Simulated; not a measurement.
System: zincblende GaN, space group F-43m, 2 atoms in the primitive cell, relaxed with r2SCAN; cubic a = 4.498 Å. Starting point: PBE, built-in PAW set, no spin polarisation, no spin-orbit coupling, 6×6×6 k mesh, 420 eV cutoff, fixed occupations. Many-body step: G0W0 with empty bands 67, screening cutoff 120 eV and frequency treatment contour deformation.

In PBE the smallest gap over these k points is 1.75 eV, with direct gaps of 1.75 eV at Γ, 5.65 eV at L and 6.08 eV at X.

> What does G0W0 give?

Over the k points that were corrected, the smallest gap goes from 1.75 eV in PBE (direct at Γ) to 2.84 eV in G0W0 (direct at Γ), a change of +1.09 eV (+62 %). Counted from the valence top, the lowest empty level moves by +1.09 eV at Γ, +1.20 eV at L and +0.73 eV at X; over the 8 points that were corrected the shifts run from +0.73 to +1.32 eV: a spread of 0.59 eV on a mean of 1.09 eV, so one scissor shift doesn't describe this level. Only two empty levels a point were corrected, so a higher one could drop under them. The top filled level also moves against the valence top, by −0.24 eV at (0.17, 0.33, −0.33). Down to 3.7 eV under the top, the filled levels drop by about 0.09 eV more for each eV of depth, so the valence band is stretched by about 9 %.

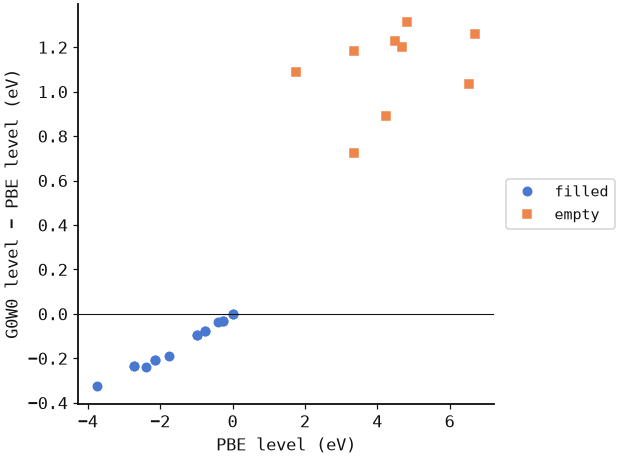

Change of each level from PBE to G0W0 against its PBE energy, both sets counted from their own valence top. Levels over 8 eV under the top or 5 eV above the conduction bottom aren't drawn.

| k point | PBE direct gap (eV) | G0W0 direct gap (eV) |
| --- | --- | --- |
| Γ | 1.75 | 2.84 |
| L | 5.65 | 6.95 |
| X | 6.08 | 7.04 |

The filled d shell of Ga makes GW gaps converge slowly, so they lie under their value at the basis limit. The k mesh is thin for GW. The usual form of GaN is wurtzite. Bands, cutoffs and mesh are finite, so these values aren't at the basis limit.

Cost: the run behind this (2 atoms in its input) took 17 s on 2 threads of Arm Neoverse V1, with a peak memory of 0.28 GiB. Command: `dft run input.yaml --threads 2 --pin off --max-ram 2211MiB --backend cpu --events-out ev --progress --plain --runs-dir out`. The host was shared, and the program was a development build.
